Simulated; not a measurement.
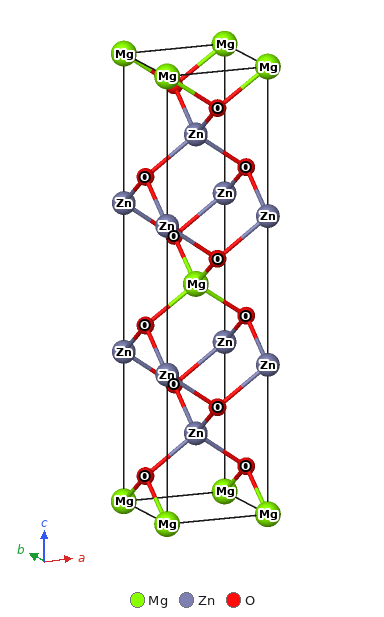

View slightly off an axis, drawn as a ball-and-stick model. Lines trace the edges of the conventional unit cell. Cell: a = 3.28 Å, b = 3.28 Å, c = 13.73 Å, α = 90.00°, β = 90.00°, γ = 90.00°.

The initial geometry was a structure type filled with these elements by a generator (whether the compound takes this form wasn't checked). Earlier steps of the study, as a rule a relaxation of our own, may have changed the cell and positions, so they can lie some per cent off the listed ones. The program was used for an electronic-structure calculation on it.

Characterise what is shown.

Answer. The structure is one of MgZn₂O₃. The space group is I-4m2 (No. 119); the lattice is body-centred tetragonal. The cell has 12 atoms, namely 2 Mg, 4 Zn, 6 O. Mg is coordinated by four O in a tetrahedral arrangement at about 2.0 Å. Zn bonds to four O in a tetrahedral arrangement at about 2.0 Å. O takes two kinds of site: 4f with two Zn and two Mg in a tetrahedral arrangement (about 2.0 Å to Zn, 2.0 Å to Mg); 2d with four Zn in a tetrahedral arrangement at about 2.0 Å. The bonds build a three-dimensional framework.

Setup: DFT PBE, scalar-relativistic, plane waves, PAW; cutoff 420 eV, k-points about 0.23 Å⁻¹ apart, Gaussian smearing of 0.02 eV, no spin polarisation.

What is the electronic character?

Answer. A semiconductor at this level, with a gap of 1.41 eV, direct.

How are the electrons shared out in a Bader analysis?

Answer. Mg +1.71 e; Zn +1.19 e; O -1.44 to -1.21 e.

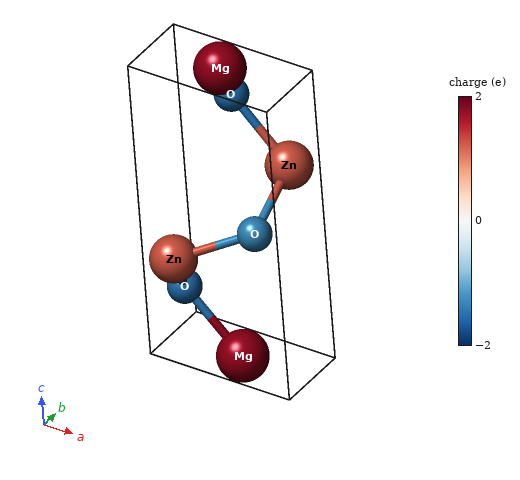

The atoms coloured by those charges. The run's cell of 6 atoms is drawn in a reduced setting, so axes and origin can differ from the first picture.

Are forces and stress small enough to call this relaxed?

Answer. Yes. All forces vanish to within 0.01 eV/Å. The pressure is 0.0 GPa, close to zero.

The PBE single point behind this (6 atoms in its input) took 7.2 min on one thread of Intel Xeon at 2.5 GHz (Skylake/Cascade Lake), with a peak memory of 1 GiB. Command: `dft run input.yaml --threads 1 --pin off --max-ram 2560MiB --backend cpu --events-out ev --progress --plain --runs-dir out`. The host was shared, and the program was a development build.
